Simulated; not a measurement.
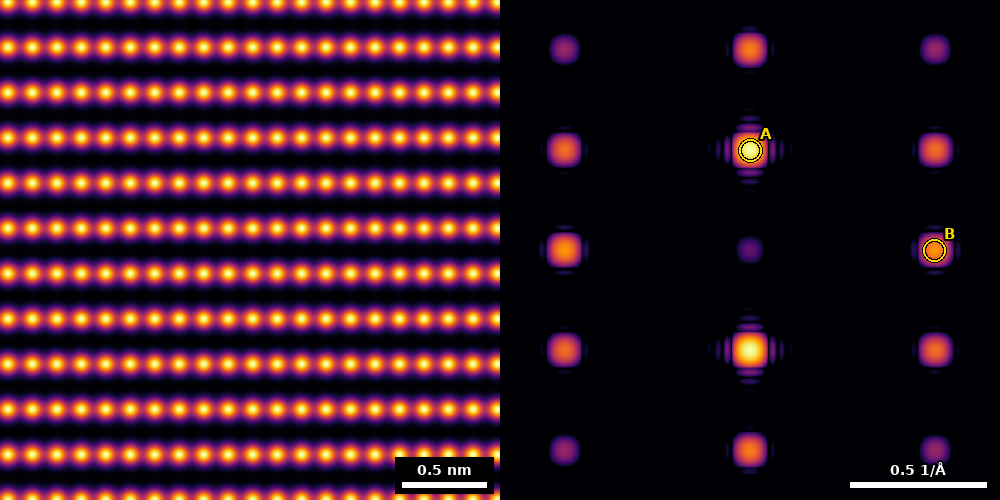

Z-contrast image of Li (P6/mmm, No. 191) along [210]. Simulation: incoherent imaging, intensity Z^1.7 per atom, probe width 1.03 Å, thin sample. The probe carries 15 % of its weight in a tail 2.5 times as wide. Atomic positions: the end point of a relaxation with DFT PBE, scalar-relativistic, plane waves, PAW; the starting structure was generated, so it need not be a known form of this composition.

The right panel is the modulus of the image's Fourier transform on a logarithmic scale.

a = 2.938 Å, b = 2.938 Å, c = 2.715 Å, α = 90.00°, β = 90.00°, γ = 120.00°

Question: Index the marked spots and give their plane spacings (the zone axis points at the viewer; indices equivalent by symmetry, or all signs reversed, are as good).

Answer: A: (0 0 -1), d = 2.72 Å; B: (1 -2 0), d = 1.47 Å. A and B enclose 90°, and every spot obeys the zone law hu + kv + lw = 0 for [210].

Time and hardware: the PBE cell relaxation behind this needed 8.7 s (wall time) on one thread (processor not recorded). The program was a development build.
